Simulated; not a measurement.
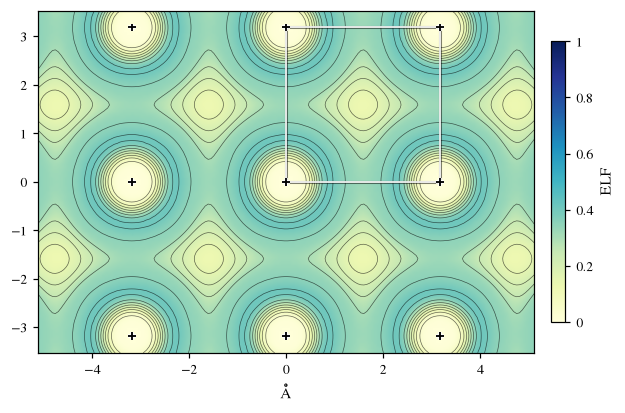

The electron localisation function on a plane through atoms (crosses mark nuclei in the plane).

All numbers below come from DFT, PBEsol, plane waves (420 eV) with PAW, scalar-relativistic.

Candidates:
A. C, a = 6.00 Å, b = 6.00 Å, c = 1.30 Å, α = 90.00°, β = 90.00°, γ = 120.00°. Space group P6/mmm; set up as C, omega (AlB2-type); a generated structure, not necessarily the stable one; changed on purpose from its base cell (volume × 1.04); computed pressure about −6 GPa in this cell.
B. Cd, a = 3.50 Å, b = 3.50 Å, c = 3.50 Å, α = 90.00°, β = 90.00°, γ = 90.00°. Space group Im-3m; set up as Cd, bcc; a generated structure, not necessarily the stable one.
C. Pb, a = 3.18 Å, b = 3.18 Å, c = 3.18 Å, α = 90.00°, β = 90.00°, γ = 90.00°. Space group Pm-3m; set up as Pb, simple cubic; a generated structure, not necessarily the stable one; a base cell at its own volume.

Q: Which candidate gave the map?

A: Candidate C: Pb on the (100) plane of the conventional cell, which holds Pb. Pb–Pb (3.18 Å): the ELF is about 0.30 at the midpoint.

Time and hardware: 3 timed runs behind this took 1.6 to 2.1 s of wall time each, on 2 threads of Arm Neoverse V2. The hosts were shared, and the program was a development build.
